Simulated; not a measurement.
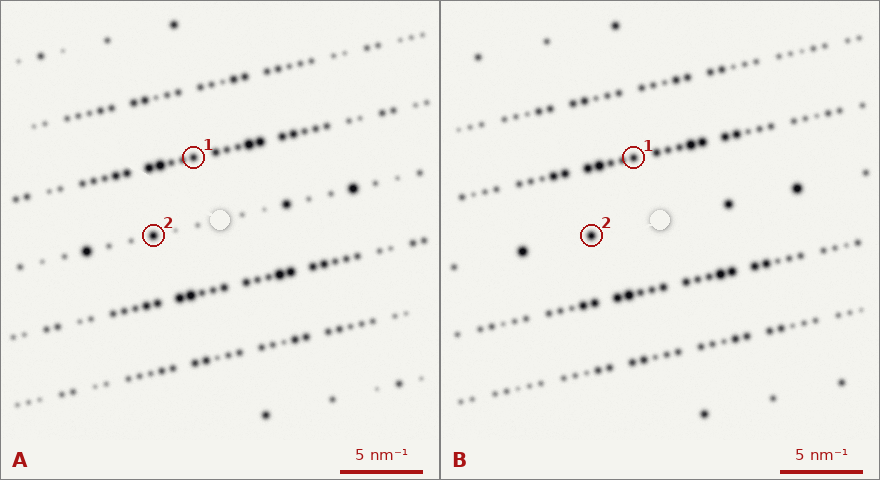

Kinematic electron diffraction patterns (120 kV, B = 0.5 Å², same scale) along [100] of the run's own cell, for the start and the end of one relaxation of LiF with DFT PBEsol, scalar-relativistic, plane waves, PAW. k mesh 9×9×2. The start is a generated model structure, and the relaxation ends in the nearest stationary point of its symmetry, not necessarily the ground state. Spot 1 is 0 -1 -1 and spot 2 is 0 0 -6 in both.

Start structure:

```yaml
crystal:
  lattice:
    - [2.83403, 0.00000, 0.00000]
    - [-1.41702, 2.45434, 0.00000]
    - [0.00000, 0.00000, 13.88384]
  atoms:
    - { symbol: Li, position: [0.00000, 0.00000, 0.00000] }
    - { symbol: F, position: [0.66667, 0.33333, 0.08333] }
    - { symbol: Li, position: [0.33333, 0.66667, 0.16667] }
    - { symbol: F, position: [0.00000, 0.00000, 0.25000] }
    - { symbol: Li, position: [0.66667, 0.33333, 0.33333] }
    - { symbol: F, position: [0.33333, 0.66667, 0.41667] }
    - { symbol: Li, position: [0.00000, 0.00000, 0.50000] }
    - { symbol: F, position: [0.33333, 0.66667, 0.58333] }
    - { symbol: Li, position: [0.66667, 0.33333, 0.66667] }
    - { symbol: F, position: [0.00000, 0.00000, 0.75000] }
    - { symbol: Li, position: [0.33333, 0.66667, 0.83333] }
    - { symbol: F, position: [0.66667, 0.33333, 0.91667] }
```

### Which pattern belongs to the start structure, and which to the relaxed one?

B is the start: its cell gives d(1) = 2.417 Å, d(2) = 2.314 Å and an angle of 80.0°. A is the relaxed structure, with d(1) = 2.403 Å (-0.6 %), d(2) = 2.381 Å (+2.9 %) and 80.3°.

### Name reflections whose intensity changes strongly on relaxation.

0 0 10, 0 0 14, 0 0 8 come into sight; 0 1 9 goes from 3 to 8.8 % of the strongest spot.

### Summarise the relaxation behind the change.

The volume changed by +1.5 % to 8.17 Å³ an atom; with the mean shift removed, the atoms moved by up to 0.06 Å relative to the cell; the space group stayed P6_3/mmc (No. 194); the free energy fell by 13 meV an atom. Relaxed cell: a = 2.815 Å, b = 2.815 Å, c = 14.288 Å, α = 90.00°, β = 90.00°, γ = 120.00°.

Run time: the PBEsol cell relaxation behind this (12 atoms in its input) took 46 s of wall time on one thread of Intel Xeon Platinum 8375C (Ice Lake), with a peak memory of 0.46 GiB. Launch command: `dft run input.yaml --threads 1 --pin off --max-ram 2560MiB --backend cpu --events-out ev --progress --plain --runs-dir out`. The host was shared with other jobs. The program was a development build.
